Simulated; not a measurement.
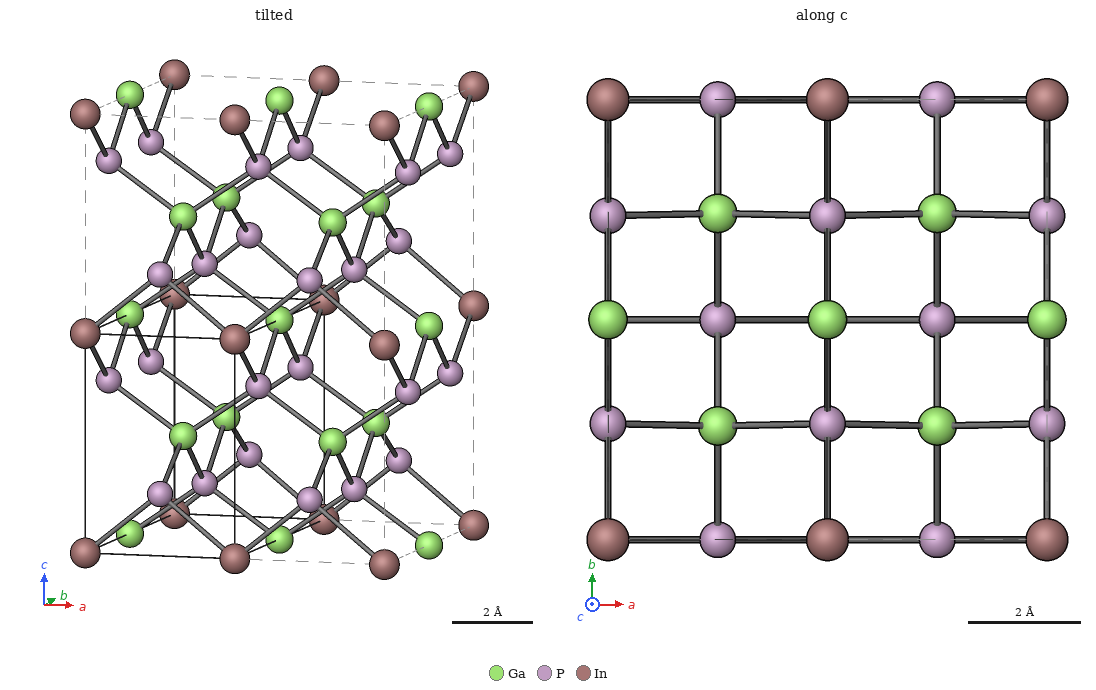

Shown here is a ball-and-stick view of the crystal, taken slightly off an axis and along the c axis. The conventional unit cell (solid box) is repeated to 2×1×2 cells.

InGa3P4, space group Pmm2 (No. 25), a = 3.93 Å, b = 7.87 Å, c = 5.57 Å, α = 90.00°, β = 90.00°, γ = 90.00°.

All computed values are from difference of finished runs, DFT, PBE, plane waves, PAW. Settings: an energy cutoff of 420 eV.

**Predict the gap.**

A semiconductor at this level, with a gap of 1.29 eV.

The structure was taken from a structure type filled with these elements by a generator (whether the compound takes this form wasn't checked). Earlier steps of the study, as a rule a relaxation of our own, may have changed the cell and positions, so they can lie some per cent off the listed ones. It was run through an electronic-structure code as a DFT input.
